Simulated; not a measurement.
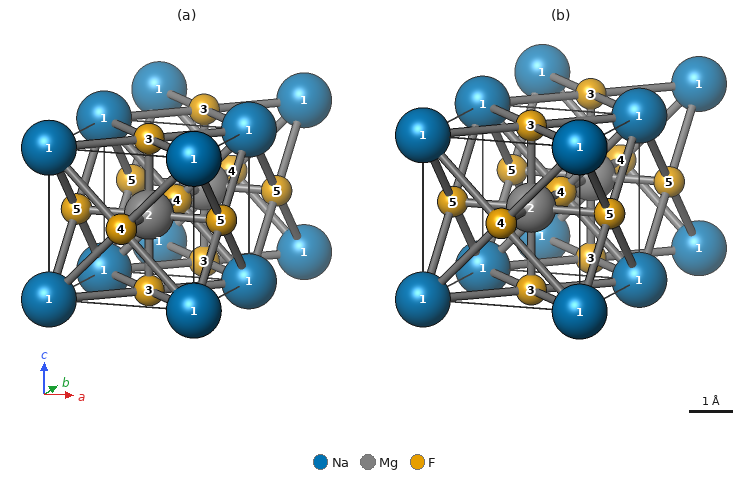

The structure of crystalline NaMgF3 (built on the cubic perovskite type) before (left) and after (right) a relaxation, at one scale.

The picture is a ball-and-stick view of the cell of the calculation, repeated 1 × 2 × 1 with one cell outlined, seen slightly off an axis.

Computed with DFT, PBEsol, plane waves, PAW.

Input
```yaml
crystal:
  lattice:
    - [3.61126926, 0.0, 0.0]
    - [0.0, 3.61126926, 0.0]
    - [0.0, 0.0, 3.61126926]
  atoms:
    - { symbol: Na, position: [0.0, 0.0, 0.0] }
    - { symbol: Mg, position: [0.5, 0.5, 0.5] }
    - { symbol: F, position: [0.5, 0.5, 0.0] }
    - { symbol: F, position: [0.5, 0.0, 0.5] }
    - { symbol: F, position: [0.0, 0.5, 0.5] }
kpoints:
  mp_grid: { grid: [6, 6, 6] }
hamiltonian:
  xc: pbesol
scf:
  occupations: { method: fermi_dirac, width: 0.03 }
relax:
  f_tol: 0.01
  cell: {}
  max_steps: 120
```

Launched with:
```bash
dft run input.yaml --threads 2 --pin off --max-ram 20275MiB --backend cpu --events-out ev --progress --plain --runs-dir out
```

### Summarise the run.

After 7 accepted moves (10 points after the start) the energy has fallen by 185 meV per atom. All forces vanish by symmetry, so only the cell relaxes. Pressure: 29.18 GPa at the start and 0.01 GPa at the end. At 3 points the geometry stayed and the basis and grid were re-selected for the new cell (energy shift of 29.3 meV per atom at most each time). The atoms keep their places relative to the cell (all moves are under 0.005 Å). The volume changes by +26.6 %, with a = b = c 3.611 → 3.907 Å (+8.2 %). Near-neighbour distances that change, for instance: Na1–F3 2.554 → 2.763 Å, Mg2–F3 1.806 → 1.954 Å. The space group stays Pm-3m (No. 221). The run took 6 s on 2 threads of AMD EPYC 7R13 Processor (Zen 3), with other jobs on the host, peak memory 0.53 GiB.
